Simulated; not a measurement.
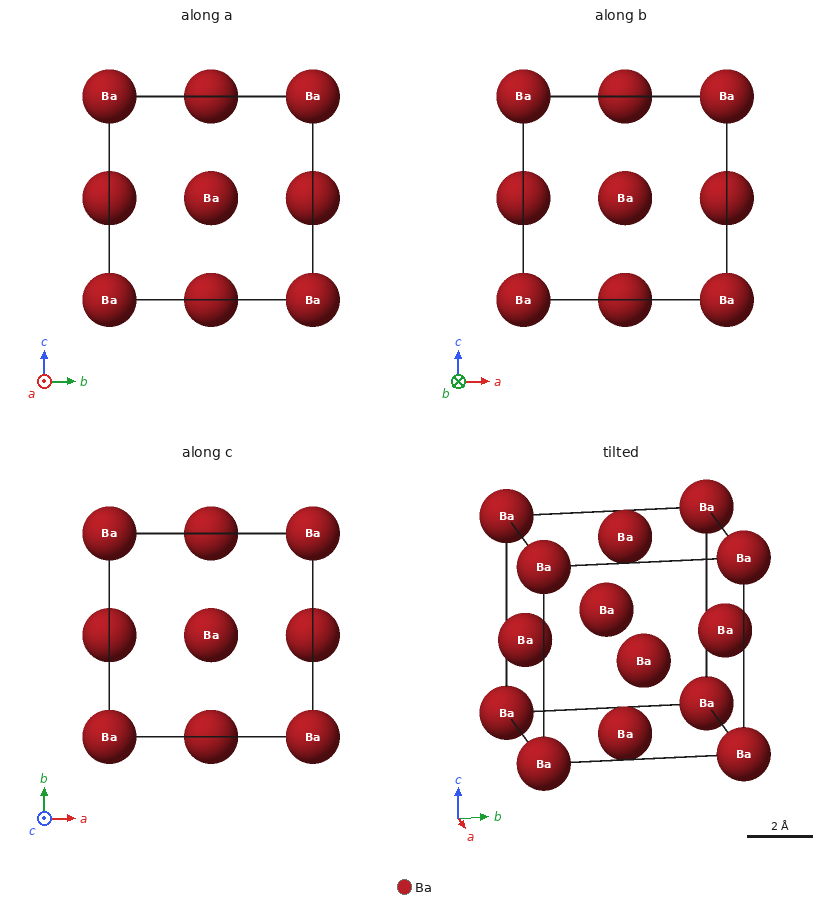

We look at a spheres-only model of the crystal along the a axis, along the b axis, along the c axis and slightly off an axis. The box is the conventional unit cell; atoms on or close to its faces, edges and corners are drawn wherever they repeat.

Lattice parameters: a = 6.349 Å, b = 6.349 Å, c = 6.349 Å, α = 90.00°, β = 90.00°, γ = 90.00°.

Give the structure in the form of a table of Wyckoff sites.

Space group Fm-3m (No. 225).
| atom | site | x | y | z |
| --- | --- | --- | --- | --- |
| Ba | 4a | 0.0000 | 0.0000 | 0.0000 |

It derives from a structure type filled with this element by a generator (whether the element takes this form wasn't checked). It was relaxed with the program, DFT, PBE, PAW with the program's earlier generated frozen-core files (soft_1), scalar-relativistic.

The run behind this took 6.8 s (wall time) on one thread of Intel Xeon 6975P-C (Granite Rapids), with a peak memory of 0.4 GiB. The host was shared, so the time is rough. The program was a development build.
